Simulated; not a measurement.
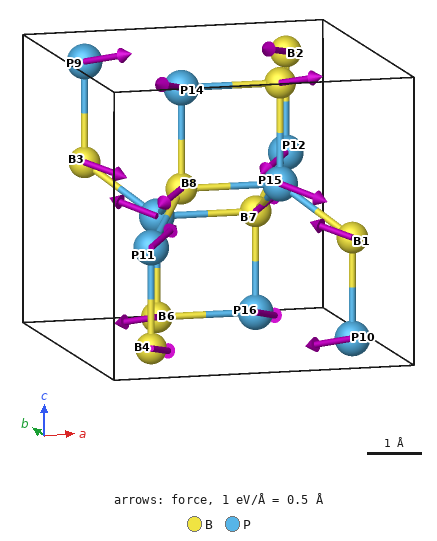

Starting geometry of solid BP (a generated structure, set up in Pbcn) (coarse preliminary run) with the computed forces as purple arrows. The picture is a ball-and-stick view of the cell of the calculation, seen from a free direction.

These are results of an electronic-structure code, DFT PBE, scalar-relativistic, plane waves, PAW, not measurements. Settings: plane-wave cutoff 420 eV; k-point mesh 4 × 4 × 4; occupations gaussian; smearing width 0.1 eV; no spin polarisation; cell and atoms relaxed; force threshold 0.04 eV/Å; at most 70 steps.

**What follows when this structure is relaxed?**

It isn't relaxed: the largest force vector, on P atoms, is 2.14 eV/Å. The final displacements follow the starting forces only in part (cosine between the two patterns 0.56). After 5 accepted moves (7 points after the start) the energy has fallen by 1.913 eV per cell of the calculation. Largest force component: 1.5 eV/Å at the start, 0.0042 eV/Å at the end. Pressure: 19.97 GPa at the start and 0.01 GPa at the end. The SCF was repeated twice at an unchanged geometry on a basis and grid sized afresh for the cell, which shifted the energy by 33.6 meV per cell of the calculation at most. The largest moves relative to the cell, 0.060 Å, are those of P atoms. Largest moves by element: P 0.060 Å, B 0.041 Å. Cell: a 5.778 → 6.194 Å (+7.2 %), b 6.250 → 6.350 Å (+1.6 %), c 5.426 → 5.612 Å (+3.4 %). Volume +12.7 %. Near-neighbour distances that change, for instance: B–P 1.902 → 2.016 Å, B–P 1.867 → 1.977 Å, B–P 1.900 → 1.989 Å. Bond angles that change, for instance: B–P–B 120.8° → 124.8°, P–B–P 120.8° → 123.3°. The space group stays Pbcn (No. 60). The run took 40 s on 1 thread of AMD EPYC 9R45 (Zen 5) (shared host), peak memory 0.61 GiB.
